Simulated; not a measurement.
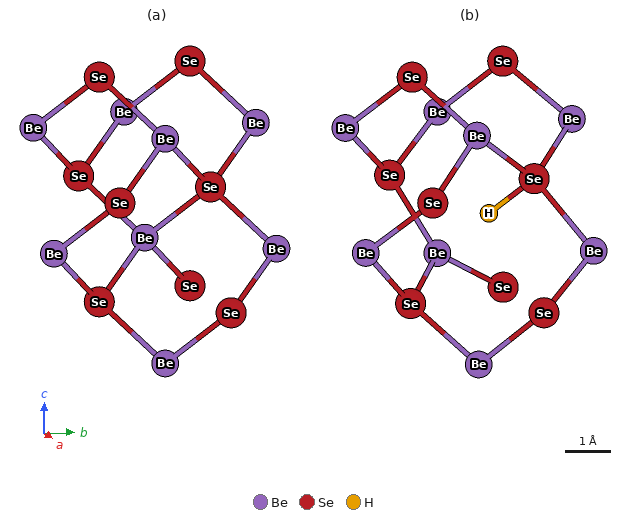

Left: perfect BeSe. Right: the same region with one point defect, after relaxing the atoms in a supercell of 64 sites. Style: ball-and-stick. Shown: the atoms within 3.8 Å of one point, slightly off an axis.

Theory: DFT, PBEsol, PAW, plane waves. Set-up: plane-wave cutoff 420 eV; k-point mesh 1 × 1 × 1; mesh shifted by (0.25, 0.25, 0.25); no spin polarisation. Fermi-Dirac smearing of 0.01 eV. A uniform background neutralises the charged cell. The axes drawn are those of the host's conventional cell.

> Which defect is it?

An extra hydrogen atom is put between the host's atoms (an interstitial).

The charge state of the cell is +1.

> How does the lattice respond?

The H atom starts with 1 Se at 1.11 Å, 1 Be at 1.11 Å around its place and ends with 1 Se at 1.50 Å, 1 Be at 1.77 Å. Of the host's atoms, a beryllium atom moves furthest from its site, by 0.68 Å. The H atom itself moves about 0.06 Å from where it was put, the exact value depending on how a shift of the host is counted.

Limits of the set-up: the cell is charged, on a uniform background, and energies carry no finite-size correction.

Timing: the run behind this (65 atoms in its input, 3 SCF iterations) took 74 s of wall time on 7 threads of Arm Neoverse V2. Launch command: `dft run in.yaml --threads 7 --pin off --max-ram 26600MiB --runs-dir r --events-out ev --progress --plain`. The machine was shared with other jobs. The program was a development build.
